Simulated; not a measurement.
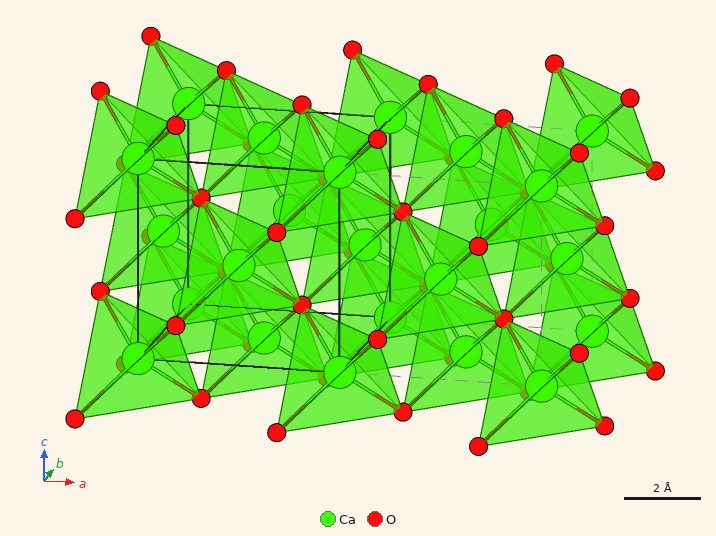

Structure drawing (polyhedral), viewed slightly off an axis. A block of 2×1×1 cells is shown, with one conventional unit cell in solid outline. A few atoms beyond the faces are included.

CaO, space group F-43m (No. 216), a = 5.51 Å, b = 5.51 Å, c = 5.51 Å, α = 90.00°, β = 90.00°, γ = 90.00°.

All computed values are from DFT, r2SCAN, plane waves, PAW. Settings: plane-wave cutoff 500 eV, k-points about 0.25 Å⁻¹ apart, no spin polarisation.

Predict the gap.

An insulator at this level, with a gap of 3.19 eV, indirect; the smallest direct gap is 3.56 eV.

What pressure does the calculation give for this cell?

The computed pressure is -9.7 GPa (stretched: it would shrink).

The initial geometry was a structure type filled with these elements by a generator (whether the compound takes this form wasn't checked). The cell was then strained or its atoms displaced on purpose. It was run through an electronic-structure code as a DFT input.

At this level of theory the cell isn't at rest (stretched, at -10 GPa), so its distances can differ from those at equilibrium, the more so the softer the solid.

Time and hardware: the r2SCAN single point behind this (2 atoms in its input) took 1.6 s of wall time on 4 threads of Arm Neoverse V1. Command: `dft run input.yaml --threads 4 --pin off --max-ram 3686MiB --backend cpu --events-out ev --progress --plain --runs-dir out`. The host was shared with other jobs. The program was a development build.
